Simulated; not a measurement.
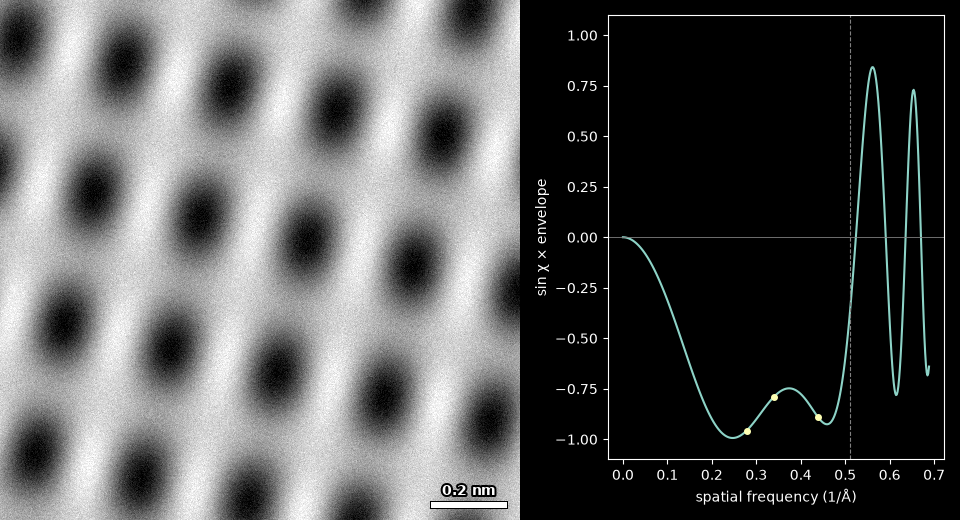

HRTEM-like image of Tl (P6/mmm, No. 191) along [210]. Simulated in the weak-phase-object approximation with neutral-atom potentials: 300 kV, Cs = 1.00 mm, defocus −532 Å (negative is underfocus), defocus spread 30 Å, aperture 0.51 1/Å. Shot noise was added. Model: the geometry relaxed with DFT, BLYP, plane waves (420 eV) with PAW, scalar-relativistic; the starting structure was generated, so it need not be a known form of this composition.

The plot gives the contrast transfer function, the aperture (dashed) and the crystal's spatial frequencies that carry visible contrast (dots).

**What point resolution do these settings give, and which lattice spacings pass?**

About 2.0 Å (0.66 |Cs|^(1/4) λ^(3/4) with λ = 0.0197 Å). The spacings that carry visible contrast are {001} at 3.59 Å, {110} at 2.94 Å, {111} at 2.28 Å.

**Do the atom columns appear dark or bright, and why?**

Dark. With positive Cs and underfocus sin χ is negative over the pass band, so the strongest columns (Tl) come out darker than the background.

Run time: the BLYP relaxation behind this (3 atoms in its input) took 14 s of wall time on 2 threads of Arm Neoverse V1. The host was shared, so the time is rough. The program was a development build.
